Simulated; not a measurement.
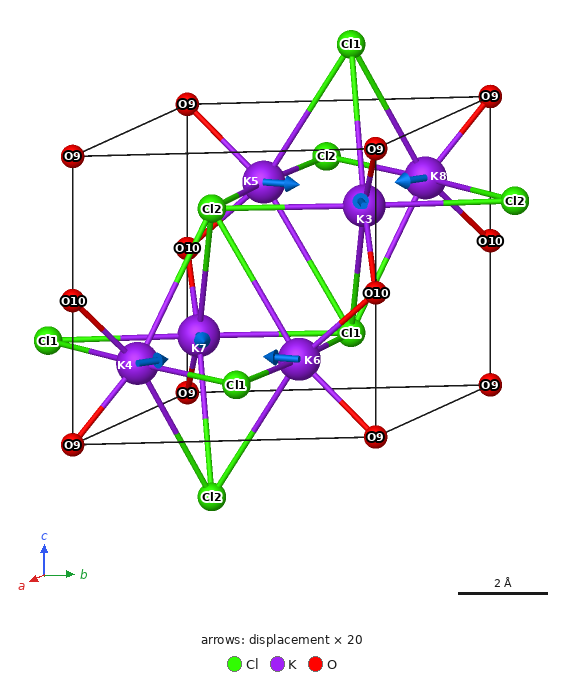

A relaxation of crystalline K3ClO (built on the Ba3NaN-194 type type). The starting structure is drawn; blue arrows show the displacements (the part carried along by the change of the cell is left out), 20 times their true length.

A ball-and-stick model of the cell of the calculation, seen slightly off an axis.

These are results of DFT, r2SCAN+rVV10, plane waves, PAW, not measurements. (plane-wave cutoff 500 eV; k-point mesh 6 × 6 × 4; occupations fermi dirac; smearing width 0.03 eV; no spin polarisation; cell and atoms relaxed; force threshold 0.01 eV/Å; at most 120 steps)

**Describe the change and its energy.**

The energy falls by 27.5 meV per cell of the calculation in 4 accepted moves (5 points after the start). Largest force component: 0.13 eV/Å at the start, 0.0027 eV/Å at the end. The pressure goes from −0.17 to 0.00 GPa. The SCF was repeated once at an unchanged geometry on a basis and grid sized afresh for the cell, which shifted the energy by 1.4 meV per cell of the calculation at most. The largest moves relative to the cell, 0.044 Å, are those of K3, K4, K5, K6, K7 and K8. K6 goes along [−1 −2 0]. O and Cl stay in place. Cell: a = b 6.916 → 6.780 Å (−2.0 %), c 6.630 → 6.609 Å (−0.3 %). Volume −4.2 %. Among the contacts that change: K3–K5 3.688 → 3.539 Å, Cl1–K4 3.460 → 3.391 Å, Cl1–K3 3.940 → 3.885 Å, K3–K5 (another image) 3.227 → 3.241 Å. The space group stays P6_3/mmc (No. 194). The run took 78 s on 4 threads of Arm Neoverse V1 (shared host), peak memory 1.7 GiB.
